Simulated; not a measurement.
System: InAs, space group Fm-3m (No. 225) (cell built by us, not taken from a database).

Input of the run:
```
crystal:
  lattice:
    - [0.0, 2.8368, 2.8368]
    - [2.8368, 0.0, 2.8368]
    - [2.8368, 2.8368, 0.0]
  atoms:
    - { symbol: In, position: [0.0, 0.0, 0.0] }
    - { symbol: As, position: [0.5, 0.5, 0.5] }
basis:
  ecutwfc: 420
kpoints:
  mp_grid: { grid: [10, 10, 10] }
hamiltonian:
  xc: pbe0
scf:
  occupations: { method: fermi_dirac, width: 0.15 }
output:
  forces: true
  stress: true
  eigenvalues: true
elastic:
  mode: relaxed_ion
  amplitude: 0.005
```

Launched with:
```bash
dft run input.yaml --threads 4 --pin off --max-ram 12288MiB --backend cpu --events-out ev --progress --plain --runs-dir out
```

Computed with an electronic-structure code: elastic stress-strain coefficients at zero temperature from small strains of the given cell, Voigt order xx yy zz yz xz xy, Cartesian axes of the cell vectors; plane waves with PAW datasets, Γ-centred k mesh. Level: PBE0, no spin polarisation.

wave cutoff 420 eV; k mesh 10×10×10; occupations Fermi–Dirac; smearing width 0.15 eV; ions relaxed; strain amplitude 0.005.

What does the calculation give for the sound velocities against the direction of travel in the xy, xz and yz planes, from the elastic constants and the density?

Along x the longitudinal wave runs at 4.62 km/s and the transverse ones at 1.81 and 1.81 km/s, the same along y and z; along x + y they run at 4.07, 2.84 and 1.81 km/s (density 6.9 g/cm³). Over all directions E runs from 61 to 133 GPa, a ratio of 2.2. E is 133 GPa along x, y and z alike, and 61 GPa along the body diagonal x + y + z. The Hill averages are K = 73 GPa and G = 33 GPa, Poisson's ratio 0.30; K/G = 2.23, above Pugh's empirical 1.75, a sign of ductile behaviour in a metal.

Stiffness matrix C (GPa), Voigt order:
|  | xx | yy | zz | yz | xz | xy |
| --- | --- | --- | --- | --- | --- | --- |
| xx | 147.4 | 35.7 | 35.7 | 0.0 | 0.0 | 0.0 |
| yy | 35.7 | 147.4 | 35.7 | 0.0 | 0.0 | 0.0 |
| zz | 35.7 | 35.7 | 147.4 | 0.0 | 0.0 | 0.0 |
| yz | 0.0 | 0.0 | 0.0 | 22.5 | 0.0 | 0.0 |
| xz | 0.0 | 0.0 | 0.0 | 0.0 | 22.5 | 0.0 |
| xy | 0.0 | 0.0 | 0.0 | 0.0 | 0.0 | 22.5 |

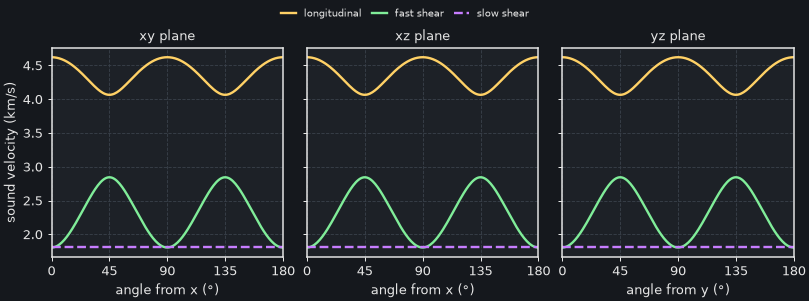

Limits of the calculation: bands overlap; metal sensitive to the k mesh.

Timing: the PBE0 elastic-constant run behind this (2 atoms in its input) took 8.1 min on 4 threads of AMD EPYC 9R45 (Zen 5), with a peak memory of 7.4 GiB. The host was shared, and the program was a development build.
